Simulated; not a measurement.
System: Ba (space group Pm-3m).

Computed with an electronic-structure code: plane-wave DFT, scalar-relativistic PAW made under PBE with cores redone for the functional, no dispersion; the given relaxed cell is scaled uniformly, energy at zero smearing counts from the unscaled cell, pressure at the given Fermi-Dirac smearing is positive in compression. All runs: no spin polarisation.

```
       setting   value
smearing width  0.1 eV
        k mesh   9×9×9
```

Settings that differ: r2SCAN: wave cutoff 500 eV; PBE: wave cutoff 420 eV; V(given) differs: r2SCAN 59.72 Å³/atom, PBE 61.82 Å³/atom.

Describe the result: the energy change per atom against V/V(given), with one curve for each functional. The cases: r2SCAN; PBE.

The fitted equilibrium volumes, smallest first, are r2SCAN 59.99, PBE 61.48 Å³/atom. The fitted bulk moduli, smallest first, are PBE 7.58, r2SCAN 8.34 GPa.

r2SCAN:
```json
{"V/V(given)": "0.88", "energy change per atom (meV)": "28.35"}
{"V/V(given)": "0.92", "energy change per atom (meV)": "12.43"}
{"V/V(given)": "0.96", "energy change per atom (meV)": "3.25"}
{"V/V(given)": "1.00", "energy change per atom (meV)": "0.00"}
{"V/V(given)": "1.04", "energy change per atom (meV)": "1.87"}
{"V/V(given)": "1.08", "energy change per atom (meV)": "8.06"}
{"V/V(given)": "1.12", "energy change per atom (meV)": "17.85"}
```

PBE:
```json
{"V/V(given)": "0.88", "energy change per atom (meV)": "23.26"}
{"V/V(given)": "0.92", "energy change per atom (meV)": "9.17"}
{"V/V(given)": "0.96", "energy change per atom (meV)": "1.80"}
{"V/V(given)": "1.00", "energy change per atom (meV)": "0.00"}
{"V/V(given)": "1.04", "energy change per atom (meV)": "2.81"}
{"V/V(given)": "1.08", "energy change per atom (meV)": "9.43"}
{"V/V(given)": "1.12", "energy change per atom (meV)": "19.19"}
```

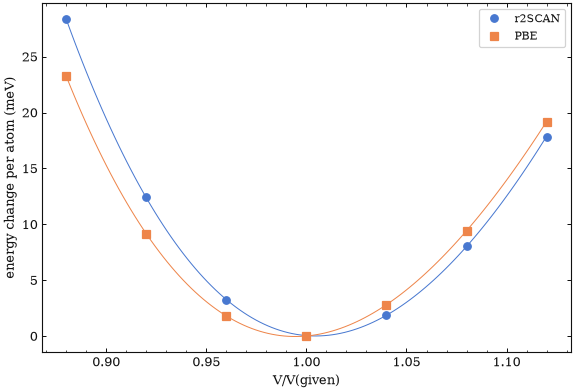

Wall times: PBE equation of state (7 runs), 1.6 to 3.7 s each; r2SCAN equation of state (7 runs), 5.4 to 8.2 s each. They ran on one thread of Intel Xeon Platinum 8259CL (Skylake/Cascade Lake). Launch command: `dft run input.yaml --threads 1 --pin off --max-ram 3584MiB --backend cpu --events-out ev --progress --plain --runs-dir out`. This isn't a like-for-like benchmark. The hosts were shared, so the times are rough. The program was a development build.
